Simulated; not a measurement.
# What a change does: geometry relaxation on CuO

System: CuO (4 atoms in the cell).
Method of the first run: Kohn-Sham DFT of a periodic cell, r2SCAN, built-in PAW, no spin polarisation.

The structure was built on a prototype by a generator; it need not be a known phase. Text and figures count atoms from 1; the logs count them from 0 in places.

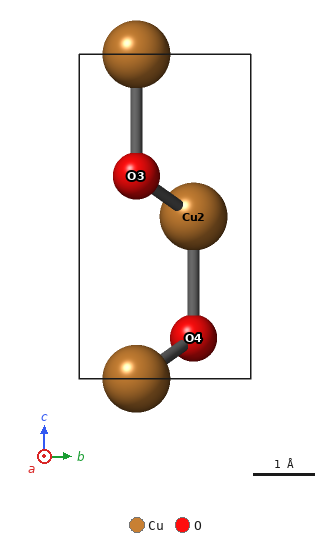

Figure 1. The structure as given in the input (ball-and-stick view of the cell of the calculation, along the a axis; atoms are numbered from 1 in the order of the input). Near neighbours in the crystal (not all of them lie inside the picture): Cu has 4 O at 2.01 to 2.02 Å; O has 4 Cu at 2.01 to 2.02 Å.

## Input file, the first run
```yaml
crystal:
  lattice:
    - [3.28802443, 0.0, 0.0]
    - [-1.64401221, 2.84751268, 0.0]
    - [0.0, 0.0, 5.38502486]
  atoms:
    - { symbol: Cu, position: [0.6666666667, 0.3333333333, 0.0] }
    - { symbol: Cu, position: [0.3333333333, 0.6666666667, 0.5] }
    - { symbol: O, position: [0.6666666667, 0.3333333333, 0.6252] }
    - { symbol: O, position: [0.3333333333, 0.6666666667, 0.1252] }
hamiltonian:
  xc: r2scan
  pseudopotentials: { kind: paw }
kpoints:
  mp_grid: { grid: [9, 9, 5] }
scf:
  occupations: { method: fermi_dirac, width: 0.05 }
output:
  forces: true
  stress: true
  eigenvalues: true
relax:
  f_tol: 0.01
  max_steps: 40
  cell: { stress_tol: 0.05 }
```

Launched with:
```bash
dft run input.yaml --threads 2 --pin off --max-ram 5632MiB --backend cpu --events-out ev --progress --plain --runs-dir out
```

Hardware: 2 threads of Arm Neoverse V2, 24 GiB of memory available, shared host.

## Output, shortened to warnings, some set-up lines, iterations and results (the first run)
```
Basis set: ecut = 500 eV, 1285 PW (Γ), exchange–correlation on 96×96×160 points (64 copies of the dense FFT grid, shifted against one another)
Symmetry: 12 space group operations
k-points: 36 of 405 (time reversal used)
Initial density: superposition of atomic densities (neutral atoms: chi_scale 0, normalization atom), corrected by the library's trained network
[...]
SCF iter   1: F=—  HF=-14396.219565 eV  |F-HF|=—  |Δ(HF+E_count)|=         —  Δρ=1.89e-2  dr2=1.02e-1  dr2_τ=6.83e-2  ethr=1.77e-3  ⟨swp⟩=5.6  Hψ=3877  notcnv=0
SCF iter   2: F=—  HF=-14396.236340 eV  |F-HF|=—  |Δ(HF+E_count)|=   1.68e-2  Δρ=1.34e-2  dr2=4.19e-2  dr2_τ=2.95e-3  ethr=2.04e-4  ⟨swp⟩=2.6  Hψ=2493  notcnv=0
SCF iter   3: F=—  HF=-14396.221129 eV  |F-HF|=—  |Δ(HF+E_count)|=   1.52e-2  Δρ=6.90e-3  dr2=1.51e-2  dr2_τ=1.82e-4  ethr=8.39e-5  ⟨swp⟩=2.0  Hψ=2162  notcnv=0
SCF iter   4: F=—  HF=-14396.219543 eV  |F-HF|=—  |Δ(HF+E_count)|=   1.59e-3  Δρ=5.00e-3  dr2=8.67e-3  dr2_τ=7.31e-5  ethr=3.01e-5  ⟨swp⟩=1.1  Hψ=1220  notcnv=0
SCF iter   5: F=—  HF=-14396.217903 eV  |F-HF|=—  |Δ(HF+E_count)|=   1.64e-3  Δρ=1.78e-3  dr2=1.15e-3  dr2_τ=1.96e-5  ethr=1.73e-5  ⟨swp⟩=2.1  Hψ=1315  notcnv=0
[... 63 lines ...]
SCF iter   5: F=—  HF=-14396.538383 eV  |F-HF|=—  |Δ(HF+E_count)|=   1.38e-5  Δρ=4.16e-5  dr2=5.19e-7  dr2_τ=2.17e-8  ethr=2.26e-8  ⟨swp⟩=2.6  Hψ=1838  notcnv=0
SCF iter   6: F=—  HF=-14396.538389 eV  |F-HF|=—  |Δ(HF+E_count)|=   6.43e-6  Δρ=3.07e-6  dr2=1.23e-9  dr2_τ=4.32e-10  ethr=1.04e-9  ⟨swp⟩=2.0  Hψ=1398  notcnv=0
SCF iter   7: F=-14396.538389 eV  HF=-14396.538389 eV  |F-HF|=1.82e-12  |Δ(HF+E_count)|=   2.40e-9  Δρ=2.64e-7  dr2=2.07e-11  dr2_τ=2.95e-12  ethr=1.00e-12  ⟨swp⟩=3.0  …
SCF 8 converged in 7 iterations: F = -14396.538389 eV  dr2 = 2.07e-11
relax step   8: F+E_penalty+E_count = -14396.53838944 eV  Δ(F+E_penalty+E_count) = +4.326e-3 eV  max|allowed force component| = 4.495e-4 eV/Å  Δτ_max = 0.0000 Å  P = -0.015 …
basis re-selected at this cell: Δ(F+E_penalty+E_count) = +4.326e-3 eV, ΔP = -0.013 GPa vs the last step (what re-selecting the basis moved, of the pressure what is left beyond the Pulay correction that the steps carried, after the strain that the cell walked since its last selection, with what the …
SCF converged after 7 iterations
Free energy (F): -14396.538389 eV
Harris-Foulkes:  -14396.538389 eV  (|F-HF|=1.82e-12)
Internal energy: -14396.503700 eV  (E = F + TS)
E sigma→0 (E₀):  -14396.521045 eV
Entropy (-TS):   -0.034689 eV (-8.672 meV/atom)
Fermi energy:    10.202507 eV
--- Per-component energies (eV) ---
  E_band       = -987.511061
  E_kinetic    = 941.729435
  E_local      = -10201.173964  (includes V_loc(G=0)·N_el)
  E_nonlocal   = 889.213356
  E_hartree    = 4427.668408
  E_xc         = -310.637939
  E_vxc        = -454.190631  (∫ρ·V_xc dr)
  E_paw        = -3672.687043  (= ΣΔE_a)
  E_vpaw       = -1048.817823  (= ΣTr[D̂ρ^β])
  E_aug_tail   = 0.002349  (compensation charges beyond the density's cutoff)
  E_vtau       = 30.389498  (kinetic-family band-sum trace: ∫τ·v_τ [+ j·A + Jᵃ·Aᵃ] dr)
  E_ewald      = -6469.952204
  E_core_change = -0.666098  (= ΣΔE_core)
  E_smearing   = -0.034689  (= −TS)
  E_closure    = 0.000000  (closes the sum)
  Σ components = -14396.538389   (vs F -14396.538389, Δ=0.00e0)
--- Forces (eV/Å), atoms counted from 1 ---
  atom   1  Cu     0.00000000     0.00000000    -0.00045176
  atom   2  Cu    -0.00000000    -0.00000000    -0.00045176
  atom   3  O     -0.00000000     0.00000000     0.00044728
  atom   4  O      0.00000000    -0.00000000     0.00044728
  max |Σ_I F_I| component: 8.95e-6 eV/Å
--- Stress (GPa, compression-positive) ---
       -0.013682       0.000000       0.000000
        0.000000      -0.013682       0.000000
        0.000000       0.000000      -0.018409
  P = ⅓ Tr σ = -0.0153 GPa (-0.153 kbar)
--- Relaxed structure (7 steps of the walk, 7 accepted, 1 SCFs on fresh bases) ---
  F+E_penalty+E_count = -14396.53838944 eV   max|allowed force component| = 4.495e-4 eV/Å   (the final SCF, on the basis selected at the relaxed cell)
  cell:  # Å, volume = 44.3056 Å³
    - [3.0936902811196494, -2.716133728806194e-9, -1.3833442377545417e-17]
    - [-1.5468451382075834, 2.6792143762487046, 7.542545516467345e-18]
[...]
```

For the second run the input was changed thus:
```diff
-  xc: r2scan
+  xc: lda
```

Predict how the results change.

The total energies belong to different methods, so their difference says nothing on which is more stable or more accurate. The volume per atom goes from 11.08 to 10.53 Å³. The functional changes from r2SCAN to LDA. The SCF takes 73 iterations over all geometry steps against 57. The default cutoff goes from 500 to 420 eV with the change. On the same kind of shared host the second run took about 0.56 times as long.

## Output, shortened to warnings, some set-up lines, iterations and results (the second run)
```
Basis set: ecut = 420 eV, 989 PW (Γ)
Symmetry: 12 space group operations
k-points: 36 of 405 (time reversal used)
Initial density: superposition of atomic densities (neutral atoms: chi_scale 0, normalization atom), corrected by the library's trained network
[...]
SCF iter   1: F=—  HF=-14218.105906 eV  |F-HF|=—  |Δ(HF+E_count)|=         —  Δρ=2.28e-2  dr2=1.50e-1  ethr=1.77e-3  ⟨swp⟩=5.7  Hψ=4017  notcnv=0
SCF iter   2: F=—  HF=-14218.116479 eV  |F-HF|=—  |Δ(HF+E_count)|=   1.06e-2  Δρ=2.35e-2  dr2=1.31e-1  ethr=3.00e-4  ⟨swp⟩=2.2  Hψ=2462  notcnv=0
SCF iter   3: F=—  HF=-14218.061284 eV  |F-HF|=—  |Δ(HF+E_count)|=   5.52e-2  Δρ=1.74e-3  dr2=8.80e-4  ethr=2.62e-4  ⟨swp⟩=2.7  Hψ=2025  notcnv=0
SCF iter   4: F=—  HF=-14218.061561 eV  |F-HF|=—  |Δ(HF+E_count)|=   2.77e-4  Δρ=2.17e-3  dr2=1.66e-3  ethr=1.76e-6  ⟨swp⟩=2.0  Hψ=2101  notcnv=0
SCF iter   5: F=—  HF=-14218.061349 eV  |F-HF|=—  |Δ(HF+E_count)|=   2.12e-4  Δρ=1.20e-3  dr2=5.45e-4  ethr=1.76e-6  ⟨swp⟩=2.4  Hψ=1394  notcnv=0
[... 85 lines ...]
SCF iter   4: F=—  HF=-14218.688046 eV  |F-HF|=—  |Δ(HF+E_count)|=   1.09e-8  Δρ=1.36e-6  dr2=3.02e-10  ethr=5.47e-11  ⟨swp⟩=2.3  Hψ=1742  notcnv=0
SCF iter   5: F=—  HF=-14218.688046 eV  |F-HF|=—  |Δ(HF+E_count)|=  4.37e-11  Δρ=5.48e-7  dr2=7.21e-11  ethr=1.00e-12  ⟨swp⟩=4.0  Hψ=3897  notcnv=0
SCF iter   6: F=-14218.688046 eV  HF=-14218.688046 eV  |F-HF|=2.91e-11  |Δ(HF+E_count)|=  5.46e-12  Δρ=3.26e-7  dr2=3.13e-11  ethr=1.00e-12  ⟨swp⟩=3.2  Hψ=3040  notcnv=0
SCF 11 converged in 6 iterations: F = -14218.688046 eV  dr2 = 3.13e-11
relax step  11: F+E_penalty+E_count = -14218.68804613 eV  Δ(F+E_penalty+E_count) = +1.125e-3 eV  max|allowed force component| = 3.137e-4 eV/Å  Δτ_max = 0.0000 Å  P = -0.032 …
basis re-selected at this cell: Δ(F+E_penalty+E_count) = +1.125e-3 eV, ΔP = -0.031 GPa vs the last step (what re-selecting the basis moved, of the pressure what is left beyond the Pulay correction that the steps carried, after the strain that the cell walked since its last selection, with what the …
SCF converged after 6 iterations
Free energy (F): -14218.688046 eV
Harris-Foulkes:  -14218.688046 eV  (|F-HF|=2.91e-11)
Internal energy: -14218.655386 eV  (E = F + TS)
E sigma→0 (E₀):  -14218.671716 eV
Entropy (-TS):   -0.032660 eV (-8.165 meV/atom)
Fermi energy:    10.956245 eV
--- Per-component energies (eV) ---
  E_band       = -901.325950
  E_kinetic    = 941.497612
  E_local      = -9994.085650  (includes V_loc(G=0)·N_el)
  E_nonlocal   = 889.277800
  E_hartree    = 4321.129349
  E_xc         = -320.539993
  E_vxc        = -414.101351  (∫ρ·V_xc dr)
  E_paw        = -3475.033506  (= ΣΔE_a)
  E_vpaw       = -966.178746  (= ΣTr[D̂ρ^β])
  E_aug_tail   = 0.005109  (compensation charges beyond the density's cutoff)
  E_ewald      = -6581.999271
  E_core_change = 1.093163  (= ΣΔE_core)
  E_smearing   = -0.032660  (= −TS)
  E_closure    = -0.000000  (closes the sum)
  Σ components = -14218.688046   (vs F -14218.688046, Δ=0.00e0)
--- Forces (eV/Å), atoms counted from 1 ---
  atom   1  Cu    -0.00000000     0.00000000     0.00030778
  atom   2  Cu     0.00000000     0.00000000     0.00030778
  atom   3  O     -0.00000000     0.00000000    -0.00031954
  atom   4  O      0.00000000    -0.00000000    -0.00031954
  max |Σ_I F_I| component: 2.35e-5 eV/Å
--- Stress (GPa, compression-positive) ---
       -0.044989       0.000000      -0.000000
        0.000000      -0.044989      -0.000000
       -0.000000      -0.000000      -0.006930
  P = ⅓ Tr σ = -0.0323 GPa (-0.323 kbar)
--- Relaxed structure (9 steps of the walk, 9 accepted, 2 SCFs on fresh bases) ---
  F+E_penalty+E_count = -14218.68804613 eV   max|allowed force component| = 3.137e-4 eV/Å   (the final SCF, on the basis selected at the relaxed cell)
  cell:  # Å, volume = 42.1085 Å³
    - [3.0322264366198493, -2.6621709759612364e-9, -2.0218690509217335e-17]
    - [-1.5161132160044166, 2.62598512547064, 1.0933104786264757e-17]
    - [-3.311354688233442e-17, 1.5578387646711606e-18, 5.288293516942243]
  atoms:
[...]
```

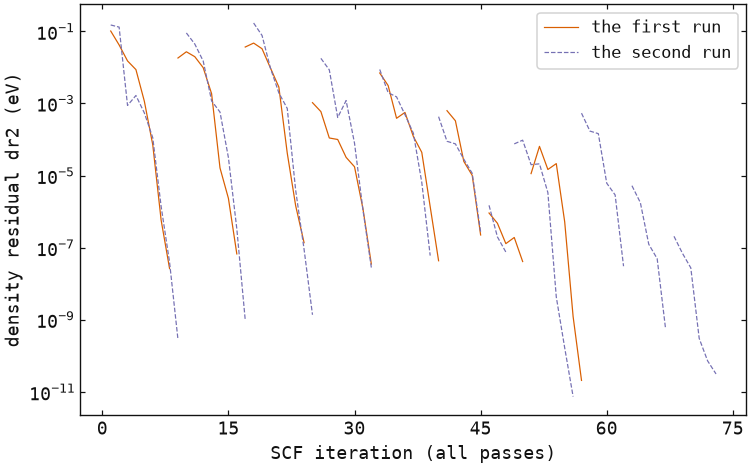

Figure 2. Convergence of the two runs: density residual dr2 against the SCF iteration. A break in a curve parts two SCF passes. The first run takes 57 iterations in all, and the second run takes 73.

## The two runs side by side

| quantity | the first run | the second run |
| --- | --- | --- |
| outcome | converged | converged |
| free energy per atom (eV) | −3599.1346 | −3554.6720 |
| energy per atom, smearing taken to zero (eV) | −3599.1303 | −3554.6679 |
| gap on the mesh (eV) | 0.00 | 0.00 |
| pressure (GPa) | −0.02 | −0.03 |
| volume per atom (Å³) | 11.08 | 10.53 |
| largest force (eV/Å) | 0.000 | 0.000 |
| SCF iterations | 57 | 73 |
| irreducible k-points | 36 | 36 |
| wall time (shared host) | 41 s | 23 s |

For both runs: The run has no spin polarisation, so a magnetic state may lie lower.
